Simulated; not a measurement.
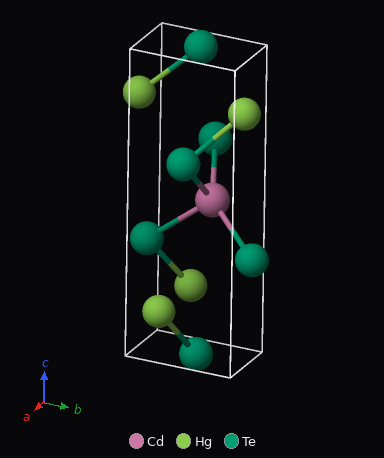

The figure gives a ball-and-stick picture of the atoms, viewed slightly off an axis. Atoms at the boundary of the simulation cell (the box) are drawn once for each face, edge or corner they touch.

```xyz
6
Lattice="3.9557 -2.4564 0.0014 3.9557 2.4564 0.0014 -0.8354 0.0000 10.5002" Properties=species:S:1:pos:R:3 pbc="T T T"
Cd    3.5380    0.5898    5.2515
Hg    2.0306   -1.6858    8.7458
Hg    5.0453   -1.6858    1.7572
Te    1.7762   -1.1103    3.5960
Te    3.9557    0.0895    0.0014
Te    5.2997   -1.1103    6.9069
```

The calculation used an electronic-structure code, DFT r2SCAN, scalar-relativistic, plane waves, PAW, with wavefunction cutoff 500 eV, an 8×8×4 mesh of k-points, Gaussian smearing of 0.02 eV, no spin polarisation.

**What charge does Bader's analysis assign to each element?**

Cd +0.61 e; Hg +0.19 e; Te -0.40 to -0.19 e.

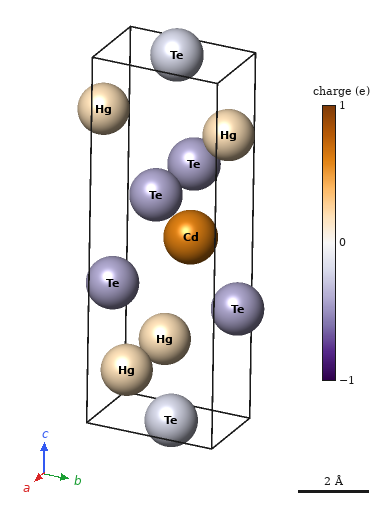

The atoms coloured by those charges.

It goes back to a structure type filled with these elements by a generator (whether the compound takes this form wasn't checked). Earlier steps of the study may have refined or changed the cell and positions. A calculation with the program used it as input.

The r2SCAN single point behind this (6 atoms in its input) took 7.7 min (wall time) on one thread of Intel Xeon 6975P-C (Granite Rapids), with a peak memory of 2 GiB. Command: `dft run input.yaml --threads 1 --pin off --max-ram 2560MiB --backend cpu --events-out ev --progress --plain --runs-dir out`. The host was shared, and the program was a development build.
